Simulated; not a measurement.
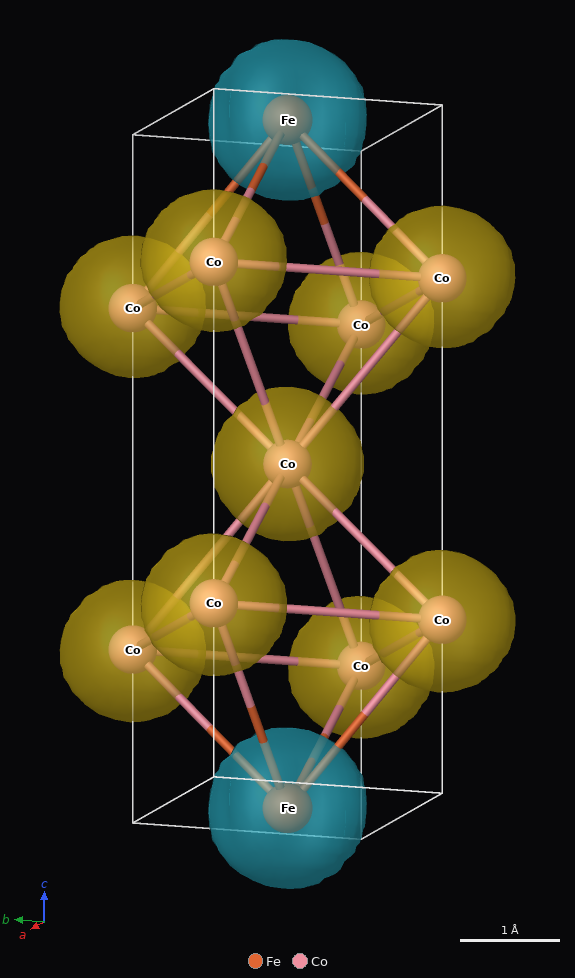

The picture shows: FeCo₃. Isosurfaces of the spin density (up minus down) at +0.15 (yellow) and −0.15 e/Å³ (cyan), seen at an oblique angle. Sticks mark near contacts.

Space group P4/mmm; a structure generated by program, which may or may not match a known phase; the SCF solution may not be the lowest one; the program warned that another magnetic order may lie lower; spin-polarised.

Level of theory: DFT PBE, scalar-relativistic, plane waves, PAW.

```cif
data_structure
_symmetry_space_group_name_H-M 'P 1'
_symmetry_Int_Tables_number 1
_cell_length_a 2.4564
_cell_length_b 2.4564
_cell_length_c 7.1233
_cell_angle_alpha 90.000
_cell_angle_beta 90.000
_cell_angle_gamma 90.000
_cell_volume 42.98
loop_
_atom_site_label
_atom_site_type_symbol
_atom_site_fract_x
_atom_site_fract_y
_atom_site_fract_z
_atom_site_occupancy
Fe1 Fe 0.50000 0.50000 0.00000 1
Co1 Co 0.00000 0.00000 0.74808 1
Co2 Co 0.00000 0.00000 0.25192 1
Co3 Co 0.50000 0.50000 0.50000 1
```

### Describe the spin distribution.

The spin density sits on Fe: −1.6 μB; Co: +1.6 μB and +1.3 μB (×2) in one cell of 4 atoms: ferrimagnetic (opposed moments on unlike sites) in this solution. The cell of the calculation (4 atoms) carries 2.4 μB of net spin moment.

Time and hardware: the PBE cell relaxation behind this (4 atoms in its input) needed 3 min on 4 threads of Intel Xeon at 2.7 GHz, with a peak memory of 1.1 GiB. The command was `dft run input.yaml --threads 4 --pin off --max-ram 8192MiB --backend cpu --events-out ev --progress --plain --runs-dir out`. The host was shared, so the time is rough. The program was a development build.
